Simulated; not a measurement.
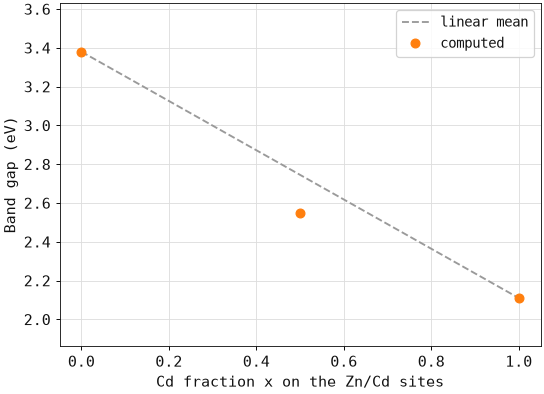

Band gap against composition for ordered alloys between ZnS (x = 0) and CdS (x = 1) on the zincblende lattice, each cell relaxed with r2SCAN. Gaps are the smallest over the k points computed, and direct or indirect in the zone of each ordered cell. Level of theory: HSE06, built-in PAW set, no spin polarisation, no spin-orbit coupling.

**How large is the bowing?**

With b = (linear mean − gap)/[x(1 − x)], the cells give 0.8 eV for ZnCdS₂ (CuAu order).

| cell | x | atoms | space group | volume (Å³/atom) | gap (eV) | kind |
| --- | --- | --- | --- | --- | --- | --- |
| ZnS | 0.00 | 2 | F-43m | 19.55 | 3.38 | direct |
| ZnCdS₂ | 0.50 | 4 | P-4m2 (CuAu order) | 22.32 | 2.55 | direct |
| CdS | 1.00 | 2 | F-43m | 25.39 | 2.11 | direct |

The end compounds differ by 9.1 % in lattice parameter (cube root of the volume). Small ordered cells aren't random alloys; their gaps depend on the ordering. The k mesh is thin for exact exchange. The PAW data sets were made with another functional. ZnCdS₂: the cell was built by a generator and needn't be a form met in nature. The usual form of CdS is wurtzite, though both occur.

Time and hardware: 3 timed runs behind this (HSE06 single point; inputs of 2 to 4 atoms) took 9.2 s to 5.5 min of wall time each, on 2 to 4 threads of AMD EPYC 9R45 (Zen 5), where recorded. Some hosts were shared, so the times are rough. The program was a development build.
